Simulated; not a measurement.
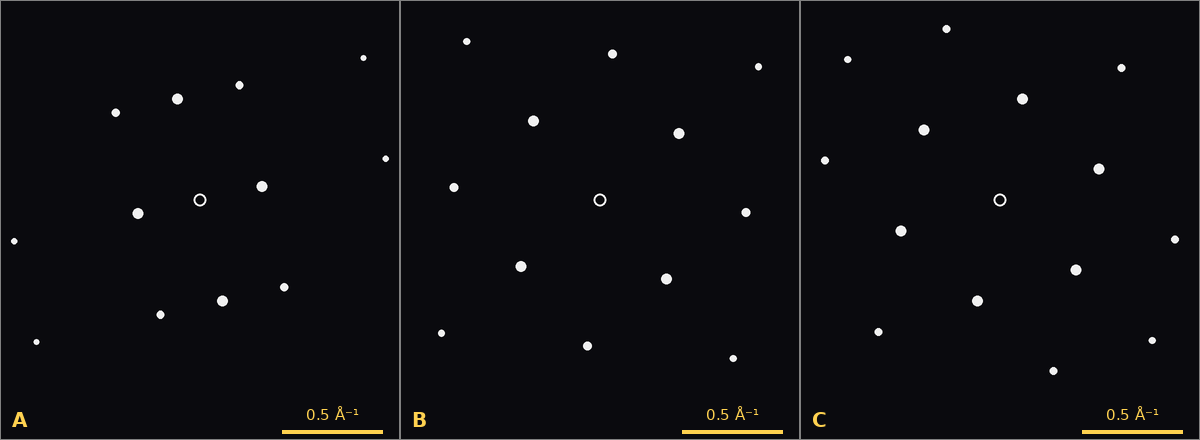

Simulated selected-area electron diffraction patterns (300 kV, kinematic approximation, thin crystal, B = 0.5 Å² for all atoms).

All three come from Rh, space group Fd-3m (No. 227), a = 5.465 Å. Structure: coordinates from a relaxation with DFT, r2SCAN, plane waves (500 eV) with PAW, scalar-relativistic; the starting structure was generated, so it need not be a known form of this composition.

```
Rh
1.0
     5.46478    0.00000    0.00000
     0.00000    5.46478    0.00000
     0.00000    0.00000    5.46478
Rh
8
Cartesian
  4.0986 4.0986 4.0986
  0.0000 2.7324 0.0000
  4.0986 1.3662 1.3662
  0.0000 0.0000 2.7324
  1.3662 4.0986 1.3662
  2.7324 2.7324 2.7324
  1.3662 1.3662 4.0986
  2.7324 0.0000 0.0000
```

Assign the zone axes [001], [111], [211] to A, B and C.

A is [211]: rectangular net of -1 1 1 at d = 3.16 Å and 0 -2 2 at d = 1.93 Å, at 90.0°. B is [001]: square net of 2 -2 0 at d = 1.93 Å and 2 2 0 at d = 1.93 Å, at 90.0°. C is [111]: hexagonal net of -2 2 0 at d = 1.93 Å and -2 0 2 at d = 1.93 Å, at 60.0°.

Run time: the r2SCAN relaxation behind this (2 atoms in its input) took 35 s on one thread of Intel Xeon Platinum 8259CL (Skylake/Cascade Lake). Launch command: `dft run input.yaml --threads 1 --pin off --max-ram 3584MiB --backend cpu --events-out ev --progress --plain --runs-dir out`. The host was shared, so the time is rough. The program was a development build.
